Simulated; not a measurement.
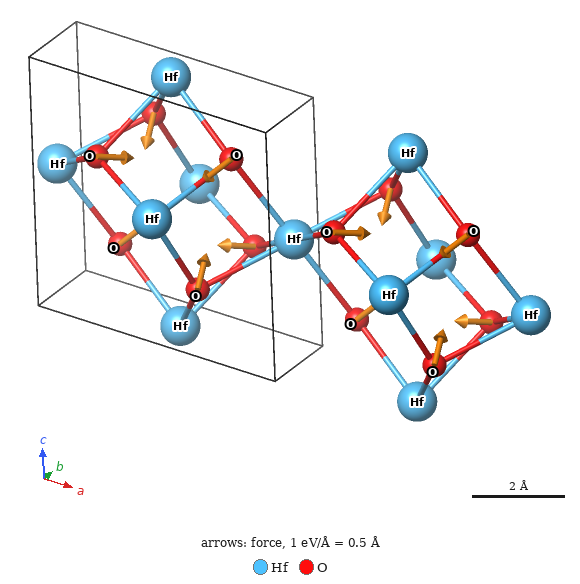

Starting geometry of crystalline HfO2 (a generated structure, set up in R-3m) (coarse preliminary run) with the computed forces as orange arrows. The picture is a ball-and-stick view of the cell of the calculation, repeated 2 × 1 × 1 with one cell outlined, seen slightly off an axis.

These are results of DFT PBE, scalar-relativistic, plane waves, PAW, not measurements.

Input file:
```yaml
crystal:
  lattice:
    - [4.46645979, 2.57871176, 2.59569491]
    - [-4.46645979, 2.57871176, 2.59569491]
    - [0.0, -5.15742353, 2.59569491]
  atoms:
    - { symbol: Hf, position: [0.5, 0.5, 0.0] }
    - { symbol: Hf, position: [0.0, 0.5, 0.5] }
    - { symbol: Hf, position: [0.5, 0.0, 0.5] }
    - { symbol: O, position: [0.2273139, 0.63663018, 0.2273139] }
    - { symbol: O, position: [0.2273139, 0.2273139, 0.63663018] }
    - { symbol: O, position: [0.63663018, 0.2273139, 0.2273139] }
    - { symbol: O, position: [0.7726861, 0.36336982, 0.7726861] }
    - { symbol: O, position: [0.36336982, 0.7726861, 0.7726861] }
    - { symbol: O, position: [0.7726861, 0.7726861, 0.36336982] }
basis:
  ecutwfc: 420
kpoints:
  mp_grid: { grid: [3, 3, 3] }
hamiltonian:
  xc: pbe
scf:
  occupations: { method: gaussian, width: 0.1 }
  lower_state_search: "off"
output:
  forces: true
  stress: true
  eigenvalues: true
relax:
  adjacent_minimum: "off"
  f_tol: 0.04
  max_steps: 70
  cell: { stress_tol: 0.4 }
```

Command:
```bash
dft run input.yaml --threads 1 --pin off --max-ram 2560MiB --backend cpu --events-out ev --progress --plain --runs-dir out
```

### What follows when this structure is relaxed?

It isn't relaxed: the largest force vector, on O atoms, is 1.90 eV/Å. The final displacements follow the starting forces only in part (cosine between the two patterns 0.52). Over 6 accepted moves (8 points after the start) the energy falls by 861 meV per atom. Largest force component: 1.5 eV/Å at the start, 0.00063 eV/Å at the end. Pressure: −32.11 GPa at the start and −0.02 GPa at the end. At 2 points the geometry stayed and the basis and grid were re-selected for the new cell (energy shift of 4.5 meV per atom at most each time). The largest moves relative to the cell, 0.056 Å, are those of O4, O5, O6, O7, O8 and O9. O7 goes along [−1 3 −1]. Hf stays in place. The volume changes by −30.1 %, with a = b = c 5.774 → 5.117 Å (−11.4 %), α 101.4° → 101.1°, β 101.4° → 101.1°, γ 101.4° → 101.1°. Near-neighbour distances that change, for instance: Hf1–Hf2 3.659 → 3.252 Å, Hf1–O4 2.391 → 2.096 Å, Hf1–O5 2.405 → 2.166 Å. Bond angles that change, for instance: Hf2–O9–Hf3 138.1° → 140.9°, O5–Hf3–O8 80.3° → 83.1°, O5–Hf3–O6 99.7° → 96.9°. The space group stays R-3m (No. 166). Cost: 40 s on 1 thread of Arm Neoverse V2, with other jobs on the host, peak memory 0.48 GiB.
